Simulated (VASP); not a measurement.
## Single-point calculation of LiH (part 2 of 2)

Continued. System: LiH (2 atoms in the cell). Method: DFT, r2SCAN, plane waves, PAW (VASP 6.6.1); cutoff 520 eV, 8×8×8 k-mesh, Fermi–Dirac smearing of 0.02 eV. The structure was built on a prototype by a generator. It belongs to a series of runs on one base structure; here: strained and displaced.

Geometry of the input (Å; fractional positions):
```
-0.0028  2.0501  2.0228
2.1105  -0.0406  2.0606
2.1771  2.1545  -0.1071
Li 0.0067  0.0080  0.0140
H  0.2514  0.2195  0.2780
```

### Parts of OUTCAR, continued
```
  -0.12500000 -0.00000000  0.37500000       0.004
  -0.00000000  0.12500000  0.37500000       0.004
   0.12500000  0.12500000  0.37500000       0.004
   0.25000000  0.12500000  0.37500000       0.004
   0.37500000  0.12500000  0.37500000       0.004
   0.50000000  0.12500000  0.37500000       0.004
  -0.37500000  0.12500000  0.37500000       0.004
  -0.25000000  0.12500000  0.37500000       0.004
  -0.12500000  0.12500000  0.37500000       0.004
  -0.00000000  0.25000000  0.37500000       0.004
   0.12500000  0.25000000  0.37500000       0.004
   0.25000000  0.25000000  0.37500000       0.004
   0.37500000  0.25000000  0.37500000       0.004
   0.50000000  0.25000000  0.37500000       0.004
  -0.37500000  0.25000000  0.37500000       0.004
  -0.25000000  0.25000000  0.37500000       0.004
  -0.12500000  0.25000000  0.37500000       0.004
  -0.00000000  0.37500000  0.37500000       0.004
   0.12500000  0.37500000  0.37500000       0.004
   0.25000000  0.37500000  0.37500000       0.004
   0.37500000  0.37500000  0.37500000       0.004
   0.50000000  0.37500000  0.37500000       0.004
  -0.37500000  0.37500000  0.37500000       0.004
  -0.25000000  0.37500000  0.37500000       0.004
  -0.12500000  0.37500000  0.37500000       0.004
  -0.00000000  0.50000000  0.37500000       0.004
   0.12500000  0.50000000  0.37500000       0.004
   0.25000000  0.50000000  0.37500000       0.004
   0.37500000  0.50000000  0.37500000       0.004
   0.50000000  0.50000000  0.37500000       0.004
  -0.37500000  0.50000000  0.37500000       0.004
  -0.25000000  0.50000000  0.37500000       0.004
  -0.12500000  0.50000000  0.37500000       0.004
   0.00000000 -0.37500000  0.37500000       0.004
   0.12500000 -0.37500000  0.37500000       0.004
   0.25000000 -0.37500000  0.37500000       0.004
   0.37500000 -0.37500000  0.37500000       0.004
   0.50000000 -0.37500000  0.37500000       0.004
  -0.37500000 -0.37500000  0.37500000       0.004
  -0.25000000 -0.37500000  0.37500000       0.004
  -0.12500000 -0.37500000  0.37500000       0.004
   0.00000000 -0.25000000  0.37500000       0.004
   0.12500000 -0.25000000  0.37500000       0.004
   0.25000000 -0.25000000  0.37500000       0.004
   0.37500000 -0.25000000  0.37500000       0.004
   0.50000000 -0.25000000  0.37500000       0.004
  -0.37500000 -0.25000000  0.37500000       0.004
  -0.25000000 -0.25000000  0.37500000       0.004
  -0.12500000 -0.25000000  0.37500000       0.004
   0.00000000 -0.12500000  0.37500000       0.004
   0.12500000 -0.12500000  0.37500000       0.004
   0.25000000 -0.12500000  0.37500000       0.004
   0.37500000 -0.12500000  0.37500000       0.004
   0.50000000 -0.12500000  0.37500000       0.004
  -0.37500000 -0.12500000  0.37500000       0.004
  -0.25000000 -0.12500000  0.37500000       0.004
  -0.12500000 -0.12500000  0.37500000       0.004
   0.00000000 -0.00000000  0.50000000       0.002
   0.12500000 -0.00000000  0.50000000       0.004
   0.25000000 -0.00000000  0.50000000       0.004
   0.37500000 -0.00000000  0.50000000       0.004
   0.50000000  0.00000000  0.50000000       0.002
   0.00000000  0.12500000  0.50000000       0.004
   0.12500000  0.12500000  0.50000000       0.004
   0.25000000  0.12500000  0.50000000       0.004
   0.37500000  0.12500000  0.50000000       0.004
   0.50000000  0.12500000  0.50000000       0.004
  -0.37500000  0.12500000  0.50000000       0.004
  -0.25000000  0.12500000  0.50000000       0.004
  -0.12500000  0.12500000  0.50000000       0.004
   0.00000000  0.25000000  0.50000000       0.004
   0.12500000  0.25000000  0.50000000       0.004
   0.25000000  0.25000000  0.50000000       0.004
   0.37500000  0.25000000  0.50000000       0.004
   0.50000000  0.25000000  0.50000000       0.004
  -0.37500000  0.25000000  0.50000000       0.004
  -0.25000000  0.25000000  0.50000000       0.004
  -0.12500000  0.25000000  0.50000000       0.004
  -0.00000000  0.37500000  0.50000000       0.004
   0.12500000  0.37500000  0.50000000       0.004
   0.25000000  0.37500000  0.50000000       0.004
   0.37500000  0.37500000  0.50000000       0.004
   0.50000000  0.37500000  0.50000000       0.004
  -0.37500000  0.37500000  0.50000000       0.004
  -0.25000000  0.37500000  0.50000000       0.004
  -0.12500000  0.37500000  0.50000000       0.004
  -0.00000000  0.50000000  0.50000000       0.002
   0.12500000  0.50000000  0.50000000       0.004
   0.25000000  0.50000000  0.50000000       0.004
   0.37500000  0.50000000  0.50000000       0.004
   0.50000000  0.50000000  0.50000000       0.002

 E-fermi :  -1.2560

 k-point     1 :       0.0000    0.0000    0.0000
  band No.  band energies     occupation
      1     -46.4698      2.00000
      2      -5.6266      2.00000
      3      12.2664      0.00000
      4      16.5188      0.00000
      5      17.5474      0.00000
      6      18.0558      0.00000
      7      18.1570      0.00000
      8      19.3691      0.00000
      9      20.3170      0.00000

 k-point     2 :       0.1250    0.0000   -0.0000
  band No.  band energies     occupation
      1     -46.4654      2.00000
      2      -5.3598      2.00000
      3      11.0388      0.00000
      4      15.0568      0.00000
      5      15.8568      0.00000
      6      16.7773      0.00000
      7      19.5571      0.00000
      8      21.0954      0.00000
      9      23.9891      0.00000

 k-point     3 :       0.2500    0.0000   -0.0000
  band No.  band energies     occupation
      1     -46.4547      2.00000
      2      -4.5829      2.00000
      3       7.6792      0.00000
      4      14.1374      0.00000
      5      15.1175      0.00000
      6      16.0013      0.00000
      7      20.0544      0.00000
      8      20.6197      0.00000
      9      22.3794      0.00000

 k-point     4 :       0.3750    0.0000   -0.0000
  band No.  band energies     occupation
      1     -46.4441      2.00000
      2      -3.4594      2.00000
      3       4.5613      0.00000
      4      13.8201      0.00000
      5      14.7059      0.00000
      6      15.8878      0.00000
      7      18.3692      0.00000
      8      19.1339      0.00000
      9      22.1742      0.00000

 k-point     5 :       0.5000    0.0000   -0.0000
  band No.  band energies     occupation
      1     -46.4397      2.00000
      2      -2.7525      2.00000
      3       3.1544      0.00000
      4      13.7600      0.00000
      5      14.6490      0.00000
      6      15.7849      0.00000
      7      17.6296      0.00000
      8      18.5413      0.00000
      9      22.5126      0.00000

 [... the levels of 254 k-points are left out ...]

 k-point   260 :       0.5000    0.5000    0.5000
  band No.  band energies     occupation
      1     -46.4387      2.00000
      2      -2.9086      2.00000
      3       3.4823      0.00000
      4      14.0576      0.00000
      5      14.3666      0.00000
      6      15.6343      0.00000
      7      17.8350      0.00000
      8      18.3364      0.00000
      9      22.1786      0.00000

  Total        0.0964842      0.1463008      0.1088935      0.0483470      0.4602108      0.1763414
  in kB        8.1149246     12.3048124      9.1586223      4.0662843     38.7066039     14.8314104
  external PRESSURE =       9.8594531 kB  Pullay stress =       0.0000000 kB

 POSITION                                       TOTAL-FORCE (eV/Angst)
 -----------------------------------------------------------------------------------
      0.04734      0.04357      0.02854        -0.270949     -0.063555     -0.203554
      1.06778      1.10543      0.93106         0.270949      0.063555      0.203554
 -----------------------------------------------------------------------------------
    total drift:                               -0.020322      0.009041     -0.033857

  FREE ENERGIE OF THE ION-ELECTRON SYSTEM (eV)
  ---------------------------------------------------
  free  energy   TOTEN  =        -6.6741679562 eV

  energy  without entropy=       -6.6741679562  energy(sigma->0) =       -6.67416796
```

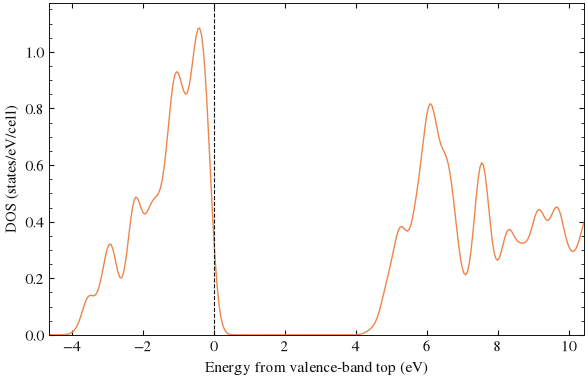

Density of states (the curve is built from the levels of the k mesh with Gaussians 0.4 eV wide, which also blur the band edges), with energies from the valence-band top. There is a gap of 4.44 eV on the k-point mesh. Small ripples come from the finite k-point mesh.

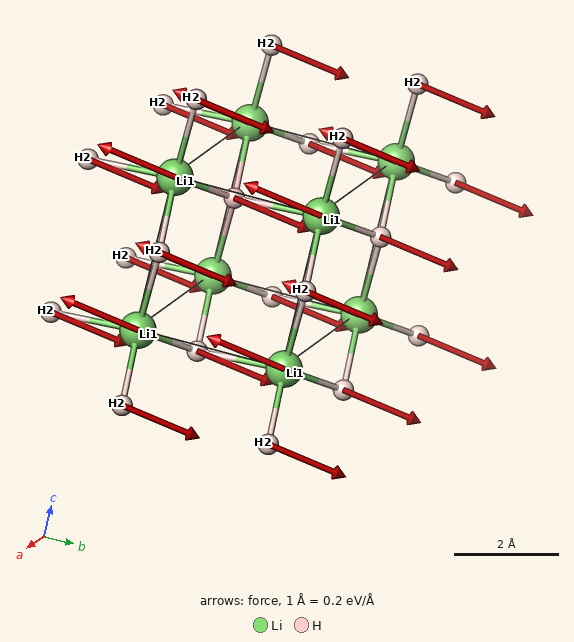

Forces on the atoms as red arrows (ball-and-stick view of the reduced cell, seen at an oblique angle; neighbours outside the cell are drawn fainter; atoms are numbered from 1 in the order of the input). The largest act on Li1 (0.34 eV/Å); H2 (0.34 eV/Å). The geometry is not a stationary point of this energy.

### Results in brief

| quantity | value |
| --- | --- |
| outcome | converged |
| space group (tolerance 0.01 Å) | P1 (1) |
| electrons treated | 4 |
| free energy | −6.6742 eV |
| Fermi energy | −1.256 eV |
| band gap | 4.44 eV |
| pressure | 0.99 GPa |
| largest force (length of the vector) | 0.345 eV/Å |
| hardware | 1 CPU thread, shared host |
| wall time | 55 s |
| peak memory | 0.17 GiB |

Hardware used: one MPI rank of Intel Xeon 6975P-C. The machine was shared with other jobs.
